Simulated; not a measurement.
**Bi2Te3 (slab): density, localisation and related maps**

```xyz
5
Lattice="4.3535 0.0000 0.0000 -2.1767 3.7702 0.0000 0.0000 0.0000 41.0187" Properties=species:S:1:pos:R:3 pbc="T T T"
Te    0.0000    0.0000   16.7245
Bi    0.0000    2.5135   18.4629
Te    2.1768    1.2567   20.5093
Bi    0.0000    0.0000   22.5558
Te    0.0000    2.5135   24.2941
```

Built by placing these elements on a known structure type.

All numbers below come from an electronic-structure code, DFT PBE+D3(BJ), spin-orbit coupling, plane waves, PAW.

The density is the valence pseudo-density of a PAW calculation; it isn't the true density close to the nuclei.

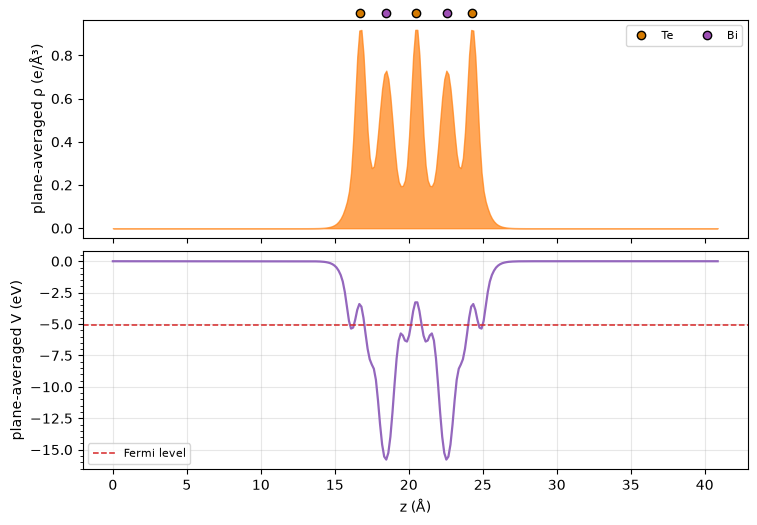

Figure 1. Plane average of the electrostatic potential energy of an electron and of the valence charge density (pseudo) across the slab. Circles mark the heights of the atoms.

> How far above the Fermi level of the calculation is the vacuum level?

5.1 eV. The slab has a gap, so where the Fermi level lies in it, or at its edge, is a convention, and this isn't a work function in the metallic sense.

> How thick is the slab, and how wide the vacuum?

The outermost nuclei are 7.6 Å apart, in 5 atomic planes; the rest of the cell's height, 33.4 Å, is vacuum.

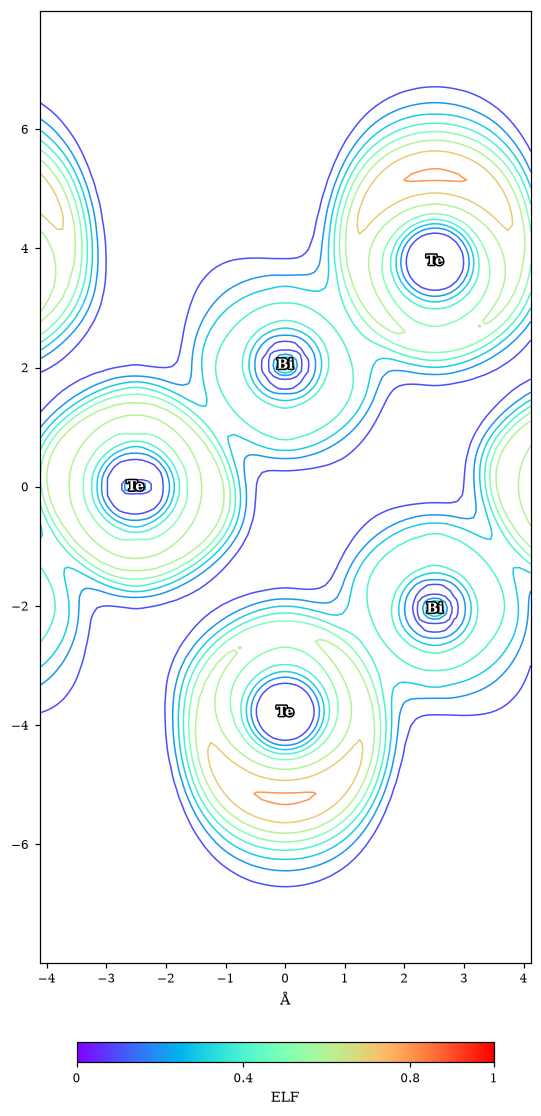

Figure 2. ELF on the (110) plane of the calculation cell, a cut from vacuum to vacuum.

> Interpret the plot.

- The section cuts through Te and Bi sites.
- Bi–Te (3.06 Å): the ELF peaks at about 0.65 in the valence shell of Te, 1.3 Å from its nucleus, and drops to about 0.35 between the two atoms.
- Bi–Te (3.24 Å): the ELF peaks at about 0.65 in the valence shell of Te, 1.3 Å from its nucleus, and drops to about 0.30 between the two atoms.
- The ELF also peaks beside Te, away from the bonds: lone-pair regions.
- The features right at Bi lie inside the PAW spheres, where the map follows smoothed inner orbitals and isn't to be read closely.

A run of the PBE+D3(BJ) single point with spin-orbit coupling behind this (5 atoms in its input) took 5.6 min on 4 threads of Arm Neoverse V2, with a peak memory of 5.1 GiB. Launch command: `dft run input.yaml --threads 4 --pin off --max-ram 9216MiB --backend cpu --events-out ev --progress --plain --runs-dir out`. The host was shared with other jobs. The program was a development build.
